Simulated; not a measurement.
**Single-point calculation, with input and output: TiPbO$_{3}$ (part 1 of 2)**

The run: single-point calculation of TiPbO$_{3}$ (slab, 20 atoms in the cell). Method and program: DFT PBE, scalar-relativistic, plane waves, PAW, no spin polarisation.

It belongs to a series of runs on one base structure; here: (1 1 0) slab cut from the bulk. Figures and captions count atoms from 1; the log counts them from 0 in places.

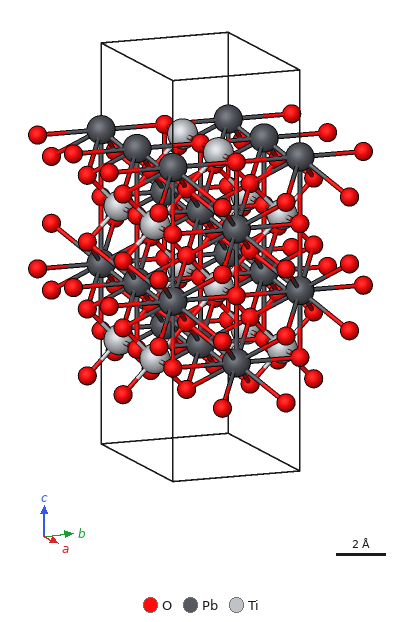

Fig. 1: The structure (ball-and-stick view of the 2 × 1 repeat of the cell, with the vacuum cut short, seen slightly off an axis; bonded neighbours outside the cell are drawn too).

Input
```yaml
crystal:
  lattice:
    - [3.9664957943, 0.0, 0.0]
    - [0.0, 5.6094721475, 0.0]
    - [0.0, 0.0, 24.816576258]
  atoms:
    - { symbol: O, position: [0.5, 0.25, 0.3022173535] }
    - { symbol: O, position: [0.5, 0.75, 0.3022173535] }
    - { symbol: Pb, position: [0.0, 0.5, 0.3587266811] }
    - { symbol: Ti, position: [0.5, 0.0, 0.3587266811] }
    - { symbol: O, position: [0.0, 0.0, 0.3587266811] }
    - { symbol: O, position: [0.5, 0.75, 0.4152360086] }
    - { symbol: O, position: [0.5, 0.25, 0.4152360086] }
    - { symbol: Pb, position: [0.0, 0.0, 0.4717453362] }
    - { symbol: Ti, position: [0.5, 0.5, 0.4717453362] }
    - { symbol: O, position: [0.0, 0.5, 0.4717453362] }
    - { symbol: O, position: [0.5, 0.25, 0.5282546638] }
    - { symbol: O, position: [0.5, 0.75, 0.5282546638] }
    - { symbol: Pb, position: [0.0, 0.5, 0.5847639914] }
    - { symbol: Ti, position: [0.5, 0.0, 0.5847639914] }
    - { symbol: O, position: [0.0, 0.0, 0.5847639914] }
    - { symbol: O, position: [0.5, 0.75, 0.6412733189] }
    - { symbol: O, position: [0.5, 0.25, 0.6412733189] }
    - { symbol: Pb, position: [0.0, 0.0, 0.6977826465] }
    - { symbol: Ti, position: [0.5, 0.5, 0.6977826465] }
    - { symbol: O, position: [0.0, 0.5, 0.6977826465] }
basis:
  ecutwfc: 420
kpoints:
  mp_grid: { grid: [7, 5, 1] }
hamiltonian:
  xc: pbe
scf:
  occupations: { method: gaussian, width: 0.05 }
output:
  forces: true
  eigenvalues: true
  write_density: true
  write_potential: true
  elf: true
  volumetric_format: npy
efield:
  axis: 3
  dipole_correction: true
  ramp_width: 0.04
```

Run on 4 threads of Arm Neoverse V2, 24 GiB of memory available, shared host.

Run as:
```bash
dft run input.yaml --threads 4 --pin off --max-ram 9216MiB --backend cpu --events-out ev --progress --plain --runs-dir out
```

The program's output
```
Engine: dft, aarch64-unknown-linux-gnu
Pseudopotentials: kind: paw
Pseudopotential: O, paw, valence charge 6, recommended cutoff 420 eV (normal), O.paw
Pseudopotential: Pb, paw, valence charge 14, recommended cutoff 420 eV (normal), Pb.paw
Pseudopotential: Ti, paw, valence charge 12, recommended cutoff 420 eV (normal), Ti.paw
Functional definition: PBE
  parameter kappa = 0.804
  parameter beta = 0.06672455060314922
  exchange = pbe_x(kappa = kappa, mu = beta*pi^2/3)
  correlation = pbe_c(beta = beta)
Crystal: 20 atoms, lattice volume = 552.168 Å³
Basis set: ecut = 420 eV, 10797 PW (Γ), exchange–correlation on 54×80×360 points (8 copies of the dense FFT grid, shifted against one another)
Bands: 108, of which v1, the nominal top of the filled ones, is band 88 counted from 1 (87 counted from 0)
Symmetry: 4 space group operations
Space group: Pmm2 (ITA 25), of the structure as read, at distance tolerance 8.2e-5 Å
k-points: 12 of 35
Non-local potential: O, projectors of the file, l = 0: 2, l = 1: 2, l = 2: 1
Non-local potential: Pb, projectors of the file, l = 0: 2, l = 1: 2, l = 2: 2, l = 3: 2
Non-local potential: Ti, projectors of the file, l = 0: 3, l = 1: 2, l = 2: 3, l = 3: 1
PAW form: soft (Blöchl's): semilocal exchange-correlation on the pseudo side does not see the compensation charge
PAW one-centre angular grid: O, 110 points (default); XC on 64 Gauss nodes
PAW one-centre angular grid: Pb, 590 points (default); XC on 64 Gauss nodes
PAW one-centre angular grid: Ti, 590 points (default); XC on 64 Gauss nodes
Initial density: superposition of atomic densities (neutral atoms: chi_scale 0, normalization atom), corrected by the library's trained network
Initial wavefunctions: pseudopotential atomic-orbital guess
Functional: x = pbe(κ = 0.804, μ = 0.2195149727645171), c = pbe(β = 0.06672455060314922)
SCF iter   1: F=—  HF=-64440.421950 eV  |F-HF|=—  |Δ(HF+E_count)|=         —  Δρ=1.25e-2  dr2=2.78e0  ethr=1.77e-3  p=0.694 e·Å  D=2.27e-1 V/Å  ΔV_dip=-5.64 eV  dr2_dipole=1.16e0  V_vac-E_F(+/−)=3.03/8.67 eV  ⟨swp⟩=7.9  Hψ=6082  notcnv=0  defer=6
efield: sawtooth ramp at fractional position 0.9800 (placed from the atoms, in the widest stretch of the axis that holds none; the zero of the levels goes with the place), width 0.0400; the density the first Hamiltonian is built on has a dipole p = 0.694 e·Å; the dipole correction subtracts the counter field D = 2.27e-1 V/Å, which shifts the + side's vacuum level by -5.64 eV against the − side's; the planar-averaged density in the ramp window peaks in size at 3.7e-5 e/Å³
preconditioner: auto → LDOS  [metal: Δε(μ)=0.011 eV  Ē_g=11.722 eV  σ=0.050 eV  W_gap=0.12  n_scr=114 (ndim 8)  ℏωp=19.0 eV  f_vac=0.496  D(μ)=8.58/eV (n_scr^D=40)  β→1.0]
SCF iter   2: F=—  HF=-64440.868165 eV  |F-HF|=—  |Δ(HF+E_count)|=   4.46e-1  Δρ=5.23e-2  dr2=9.12e1  ethr=1.58e-3  p=0.702 e·Å  D=2.30e-1 V/Å  ΔV_dip=-5.71 eV  dr2_dipole=5.20e1  V_vac-E_F(+/−)=3.12/8.83 eV  ⟨swp⟩=2.2  Hψ=1616  notcnv=0  defer=139  recentre
SCF iter   3: F=—  HF=-64440.373139 eV  |F-HF|=—  |Δ(HF+E_count)|=   4.95e-1  Δρ=9.05e-3  dr2=2.50e0  ethr=1.58e-3  p=0.693 e·Å  D=2.27e-1 V/Å  ΔV_dip=-5.63 eV  dr2_dipole=1.27e0  V_vac-E_F(+/−)=3.06/8.69 eV  ⟨swp⟩=2.2  Hψ=1422  notcnv=0  defer=128
SCF iter   4: F=—  HF=-64440.350568 eV  |F-HF|=—  |Δ(HF+E_count)|=   2.26e-2  Δρ=5.05e-3  dr2=5.68e-1  ethr=1.42e-3  p=0.694 e·Å  D=2.27e-1 V/Å  ΔV_dip=-5.65 eV  dr2_dipole=2.34e-1  V_vac-E_F(+/−)=3.07/8.72 eV  ⟨swp⟩=1.1  Hψ=1478  notcnv=0  defer=34
SCF iter   5: F=—  HF=-64440.336455 eV  |F-HF|=—  |Δ(HF+E_count)|=   1.41e-2  Δρ=1.91e-3  dr2=2.88e-2  ethr=3.23e-4  p=0.695 e·Å  D=2.28e-1 V/Å  ΔV_dip=-5.65 eV  dr2_dipole=7.72e-4  V_vac-E_F(+/−)=3.08/8.73 eV  ⟨swp⟩=2.0  Hψ=1283  notcnv=0  defer=138
SCF iter   6: F=—  HF=-64440.339049 eV  |F-HF|=—  |Δ(HF+E_count)|=   2.59e-3  Δρ=3.70e-3  dr2=4.58e-1  ethr=1.64e-5  p=0.695 e·Å  D=2.28e-1 V/Å  ΔV_dip=-5.65 eV  dr2_dipole=2.62e-1  V_vac-E_F(+/−)=3.10/8.75 eV  ⟨swp⟩=2.0  Hψ=2272  notcnv=0  defer=144
SCF iter   7: F=—  HF=-64440.337058 eV  |F-HF|=—  |Δ(HF+E_count)|=   1.99e-3  Δρ=1.14e-3  dr2=2.01e-2  ethr=1.64e-5  p=0.695 e·Å  D=2.28e-1 V/Å  ΔV_dip=-5.65 eV  dr2_dipole=6.89e-3  V_vac-E_F(+/−)=3.09/8.74 eV  ⟨swp⟩=2.0  Hψ=1632  notcnv=0  defer=144
SCF iter   8: F=—  HF=-64440.336487 eV  |F-HF|=—  |Δ(HF+E_count)|=   5.71e-4  Δρ=5.84e-4  dr2=3.61e-3  ethr=1.14e-5  p=0.695 e·Å  D=2.28e-1 V/Å  ΔV_dip=-5.65 eV  dr2_dipole=4.11e-5  V_vac-E_F(+/−)=3.09/8.74 eV  ⟨swp⟩=2.0  Hψ=1579  notcnv=0  defer=144
SCF iter   9: F=—  HF=-64440.336467 eV  |F-HF|=—  |Δ(HF+E_count)|=   2.08e-5  Δρ=6.22e-4  dr2=7.36e-3  ethr=2.05e-6  p=0.696 e·Å  D=2.28e-1 V/Å  ΔV_dip=-5.66 eV  dr2_dipole=3.33e-3  V_vac-E_F(+/−)=3.08/8.74 eV  ⟨swp⟩=2.7  Hψ=1657  notcnv=0  defer=144  recentre
SCF iter  10: F=—  HF=-64440.336401 eV  |F-HF|=—  |Δ(HF+E_count)|=   6.61e-5  Δρ=3.72e-4  dr2=1.31e-3  ethr=2.05e-6  p=0.696 e·Å  D=2.28e-1 V/Å  ΔV_dip=-5.66 eV  dr2_dipole=8.16e-5  V_vac-E_F(+/−)=3.08/8.74 eV  ⟨swp⟩=2.0  Hψ=1372  notcnv=0  defer=144
SCF iter  11: F=—  HF=-64440.336376 eV  |F-HF|=—  |Δ(HF+E_count)|=   2.50e-5  Δρ=2.49e-4  dr2=1.61e-3  ethr=7.43e-7  p=0.696 e·Å  D=2.28e-1 V/Å  ΔV_dip=-5.66 eV  dr2_dipole=6.95e-4  V_vac-E_F(+/−)=3.07/8.74 eV  ⟨swp⟩=2.0  Hψ=1868  notcnv=0  defer=144
SCF iter  12: F=—  HF=-64440.336367 eV  |F-HF|=—  |Δ(HF+E_count)|=   8.72e-6  Δρ=1.46e-4  dr2=4.83e-4  ethr=7.43e-7  p=0.697 e·Å  D=2.28e-1 V/Å  ΔV_dip=-5.66 eV  dr2_dipole=1.75e-4  V_vac-E_F(+/−)=3.07/8.74 eV  ⟨swp⟩=1.2  Hψ=1217  notcnv=0  defer=144
SCF iter  13: F=—  HF=-64440.336369 eV  |F-HF|=—  |Δ(HF+E_count)|=   2.05e-6  Δρ=5.55e-5  dr2=2.64e-5  ethr=2.75e-7  p=0.696 e·Å  D=2.28e-1 V/Å  ΔV_dip=-5.66 eV  dr2_dipole=3.46e-7  V_vac-E_F(+/−)=3.07/8.74 eV  ⟨swp⟩=2.0  Hψ=1307  notcnv=0  defer=144
SCF iter  14: F=—  HF=-64440.335196 eV  |F-HF|=—  |Δ(HF+E_count)|=   1.17e-3  Δρ=2.60e-5  dr2=5.41e-6  ethr=1.50e-8  p=0.696 e·Å  D=2.28e-1 V/Å  ΔV_dip=-5.66 eV  dr2_dipole=1.60e-6  V_vac-E_F(+/−)=3.07/8.74 eV  ⟨swp⟩=2.2  Hψ=2359  notcnv=0  defer=141
SCF iter  15: F=—  HF=-64440.335198 eV  |F-HF|=—  |Δ(HF+E_count)|=   2.04e-6  Δρ=1.34e-5  dr2=1.57e-6  ethr=3.07e-9  p=0.696 e·Å  D=2.28e-1 V/Å  ΔV_dip=-5.66 eV  dr2_dipole=1.84e-7  V_vac-E_F(+/−)=3.07/8.74 eV  ⟨swp⟩=2.1  Hψ=1606  notcnv=0  defer=141
SCF iter  16: F=—  HF=-64440.335199 eV  |F-HF|=—  |Δ(HF+E_count)|=   9.31e-7  Δρ=9.05e-6  dr2=6.91e-7  ethr=8.90e-10  p=0.696 e·Å  D=2.28e-1 V/Å  ΔV_dip=-5.66 eV  dr2_dipole=1.63e-7  V_vac-E_F(+/−)=3.07/8.74 eV  ⟨swp⟩=2.3  Hψ=1914  notcnv=0  defer=141
SCF iter  17: F=—  HF=-64440.335199 eV  |F-HF|=—  |Δ(HF+E_count)|=   3.12e-8  Δρ=3.24e-6  dr2=1.32e-7  ethr=3.92e-10  p=0.696 e·Å  D=2.28e-1 V/Å  ΔV_dip=-5.66 eV  dr2_dipole=1.32e-9  V_vac-E_F(+/−)=3.08/8.74 eV  ⟨swp⟩=2.1  Hψ=1930  notcnv=0  defer=141
SCF iter  18: F=-64440.335199 eV  HF=-64440.335199 eV  |F-HF|=1.61e-8  |Δ(HF+E_count)|=   1.49e-8  Δρ=1.76e-6  dr2=4.00e-8  ethr=5.68e-11  p=0.696 e·Å  D=2.28e-1 V/Å  ΔV_dip=-5.66 eV  dr2_dipole=2.04e-11  V_vac-E_F(+/−)=3.08/8.74 eV  ⟨swp⟩=19.2  Hψ=11338  notcnv=0
SCF 1 converged in 18 iterations: F = -64440.335199 eV  dr2 = 4.00e-8
  greatest PAW one-centre occupation: 0.999 electrons in one spin orbital (limit 2), on the Ti atom at site 8 (counted from 0), in its partial waves of l = 0
```

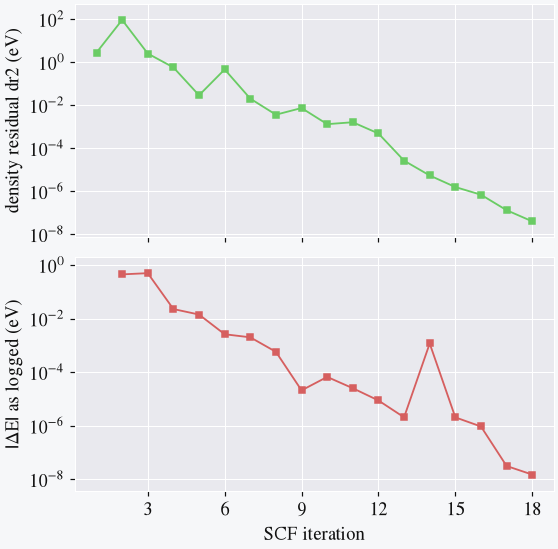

Fig. 2: Convergence of the self-consistent field: density residual dr2 and size of the energy change against the SCF iteration. The residual falls unevenly and jumps up by a factor of two or more 3 times on the way down.

```
WARN: The output density's exchange-correlation potential varies sharply where the density is thin. Do not read a vacuum level from v_tot or v_xc, or from such a field of the output density. On a cell that repeats whose density bears no net charge and no dipole along the vacuum's axis use v_es (v_loc + v_h of the components); under efield.dipole_correction with no amplitude use v_es + v_field, which holds any external_charges[].barrier, or the levels of the report's work_function block, which leave it out; under a non-zero efield.amplitude the vacuum is tilted and has no level; on a cell that repeats and bears such a dipole with no correction it is tilted too, and efield.dipole_correction with no amplitude gives each side of its ramp a level where efield: is served; in a cell that repeats whose density bears a net charge (total_charge, or a fill off its count) it is curved and has none; of a slab under crystal.periodic whose density bears no net charge use v_es, which has a level on each side, short of where the two are joined; of another it falls or rises all the way out and has none; of a slab beside external_charges read slab_vacuum_level instead, which it has where they leave it neutral. The grid or the basis barely resolves most such structure, and the values can differ between equally converged runs; as a rule a tighter scf.convergence.dr2_threshold does not remove it. Where the density itself ripples (under the LDA too) a higher basis.ecutwfc lessens it. The files hold the spikes' plane waves up to the density's cutoff. Files: v_tot_of_output_density and the like, and their columns of v_z.tsv (output.write_potential); v_xc_of_output_density and the like, and their columns of v_comp_z.tsv (output.write_potential_components). Measured: with its Gaussian average of σ = 0.25 Å subtracted twice, the exchange-correlation potential is over 0.1 eV at 80 of the grid points where the equally averaged density (valence and model cores) is under 1e-3 e/Å³, and 0.245 eV at the most among them, at an averaged density of 5.1e-7 e/Å³. The input density's (outcome.potential() and, of a run that writes arrays, v_tot and v_xc) is over 0.1 eV, so measured, at 141 points of its own thin density, 0.199 eV at the most. See output.write_potential in the manual, Limitations
SCF converged after 18 iterations
Free energy (F): -64440.335199 eV
Harris-Foulkes:  -64440.335199 eV  (|F-HF|=1.61e-8)
Internal energy: -64440.309766 eV  (E = F + TS)
E sigma→0 (E₀):  -64440.322482 eV
Entropy (-TS):   -0.025433 eV (-1.272 meV/atom)
Fermi energy:    1.863161 eV
Dipole field:    D = 0.228086 V/Å  (p = 0.695999 e·Å, saw-weighted, corrected)
Work function:   Φ+ = 3.0757 eV   Φ− = 8.7361 eV
Levels:          The Fermi level and band energies are counted from a zero that moves with the ramp; work functions are not
--- Per-component energies (eV) ---
  E_band       = -2315.424544
  E_kinetic    = 4312.598295
  E_local      = -168555.840682  (includes V_loc(G=0)·N_el)
  E_nonlocal   = 1991.152619
  E_hartree    = 82251.531761
  E_xc         = -2158.763575
  E_vxc        = -2146.499085  (∫ρ·V_xc dr)
  E_paw        = -47682.126553  (= ΣΔE_a)
  E_vpaw       = -2407.357321  (= ΣTr[D̂ρ^β])
  E_aug_tail   = 0.029589  (compensation charges beyond the density's cutoff)
  E_efield     = 0.079374  (sawtooth field / dipole correction)
  E_vefield    = -12.635689  (∫n·V_field dr)
  E_ewald      = 65401.029406
  E_smearing   = -0.025433  (= −TS)
  E_closure    = 0.000000  (closes the sum)
  Σ components = -64440.335199   (vs F -64440.335199, Δ=0.00e0)
```

Run time: the PBE single point behind this (20 atoms in its input) took 44 s of wall time on 4 threads of Arm Neoverse V2. The machine was shared, and the program was a development build.
